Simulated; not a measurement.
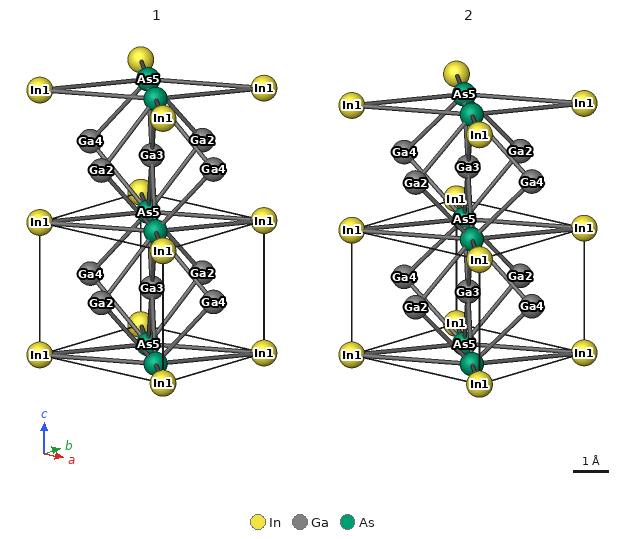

Two geometries of a crystal of InGa$_{3}$As$_{2}$ (a generated structure, set up in P6/mmm), drawn at one scale. One is the start of a relaxation, the other its converged end. A ball-and-stick model of the cell of the calculation, repeated 1 × 1 × 2 with one cell outlined, seen from a free direction.

Method: DFT PBE, scalar-relativistic, plane waves, PAW. Set-up: plane-wave cutoff 420 eV; k-point mesh 6 × 6 × 10; occupations gaussian; smearing width 0.1 eV; no spin polarisation; cell and atoms relaxed; force threshold 0.01 eV/Å; at most 80 steps.

Which geometry has the lower energy?

Structure 1 is the relaxed one. The energy falls by 17.5 meV per atom in 4 accepted moves (5 points after the start). All forces vanish by symmetry, so only the cell relaxes. The pressure goes from 0.39 to 0.01 GPa. The SCF was repeated once at an unchanged geometry on a basis and grid sized afresh for the cell, which shifted the energy by less than 0.05 meV per atom at most. No atom moves by more than 0.005 Å relative to the cell. The volume changes by −1.2 %, with a = b 6.728 → 6.491 Å (−3.5 %), c 3.649 → 3.874 Å (+6.2 %). Near-neighbour distances that change, for instance: As–In 3.884 → 3.747 Å, As–Ga 2.665 → 2.695 Å. Bond angles that change, for instance: As–Ga–As 93.6° → 88.1°, Ga–As–Ga 86.4° → 91.9°, As–Ga–As 86.4° → 91.9°. The space group stays P6/mmm (No. 191).

Timing: the PBE cell relaxation behind this (6 atoms in its input) took 4.8 min (wall time) on one thread of Intel Xeon at 2.5 GHz (Skylake/Cascade Lake), with a peak memory of 0.6 GiB. Command: `dft run input.yaml --threads 1 --pin off --max-ram 2560MiB --backend cpu --events-out ev --progress --plain --runs-dir out`. The host was shared, so the time is rough. The program was a development build.
